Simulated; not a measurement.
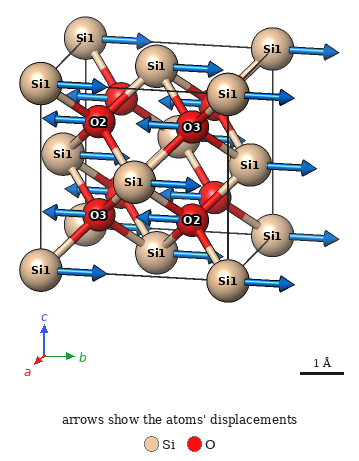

One vibrational mode of solid SiO$_{2}$ (a generated structure) at a fixed volume at the zone centre. The blue arrows are the displacements of the atoms (eigenvector over the root of the mass), of arbitrary overall length and sign. The picture is a ball-and-stick view of the conventional cell (4 times the calculation's cell), seen slightly off an axis. Lengths and directions refer to the drawn axes.

Theory: DFT LDA, scalar-relativistic, plane waves, PAW. (plane-wave cutoff 420 eV; k-point mesh 10 × 10 × 10; occupations fixed; no spin polarisation)

Frequencies are those without the non-analytic (LO–TO) term.

Describe the mode and give its frequency.

Answer. This is the T₁u mode (triply degenerate; one member of the set is drawn) at 289 cm⁻¹, the lowest optical level, infrared-active by symmetry. The Si sublattice moves against the O sublattice, along b; the kinetic energy is shared as Si 53 %, O 47 %. Its infrared intensity is 84 (D/Å)²/amu for the set. The value is the transverse one; the longitudinal partner lies at 834 cm⁻¹.

The LDA phonon run behind this needed 1.7 min of wall time on one thread (processor not recorded). The command was `dft run input.yaml --threads 1 --pin off --max-ram 1228MiB --backend cpu --events-out ev --progress --plain --runs-dir out`. The program was a development build.
